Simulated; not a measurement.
Given this structure, the geometry relaxed in a fixed cell with DFT PBEsol, scalar-relativistic, plane waves, PAW, written in its standard cell:

```yaml
crystal:
  lattice:
    - [4.59125, 0.00000, 0.00000]
    - [0.00000, 4.59125, 0.00000]
    - [0.00000, 0.00000, 2.93903]
  atoms:
    - { symbol: Ti, position: [0.00000, 0.00000, 0.00000] }
    - { symbol: Ti, position: [0.50000, 0.50000, 0.50000] }
    - { symbol: O, position: [0.30444, 0.30444, 0.00000] }
    - { symbol: O, position: [0.80444, 0.19556, 0.50000] }
    - { symbol: O, position: [0.19556, 0.80444, 0.50000] }
    - { symbol: O, position: [0.69556, 0.69556, 0.00000] }
```

Q: Predict the [101] zone-axis pattern (120 kV, kinematic, B = 0.8 Å²).

A: The spots form a rectangular net whose two shortest vectors correspond to d = 4.59 Å and 2.48 Å, 90.0° apart. They are 0 1 0 (itself extinct) and 1 0 -1. The pattern has symmetry 2mm. A screw axis and a glide plane both extinguish reflections such as 0 1 0, 0 3 0, 0 5 0; reflections such as 1 -5 -1, 1 5 -1 are allowed by the space group alone, but for these atoms absent or too weak to see.

Strongest reflections with d > 0.80 Å, one of each family (|F|² from tabulated Gaussian fits of the electron scattering factors, times a small damping for the curvature of the Ewald sphere):

| hkl | d (Å) | I (strongest = 100) |
| --- | --- | --- |
| 1 2 -1 | 1.683 | 100 |
| 1 0 -1 | 2.475 | 85 |
| 1 1 -1 | 2.179 | 67 |
| 2 2 -2 | 1.089 | 44 |
| 0 4 0 | 1.148 | 31 |
| 3 0 -3 | 0.825 | 18 |

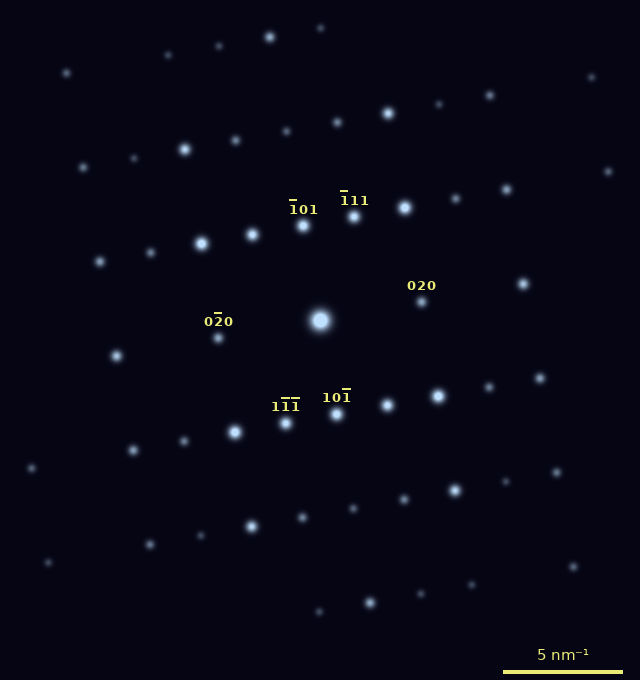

Calculated pattern, seen from the source side with [101] pointing towards the source.

Timing: the PBEsol relaxation behind this (6 atoms in its input) took 29 s of wall time on 4 threads of Intel Xeon at 2.5 GHz (Skylake/Cascade Lake), with a peak memory of 0.45 GiB. Command: `dft run input.yaml --threads 4 --pin off --max-ram 7168MiB --backend cpu --events-out ev --progress --plain --runs-dir out`. The host was shared, so the time is rough. The program was a development build.
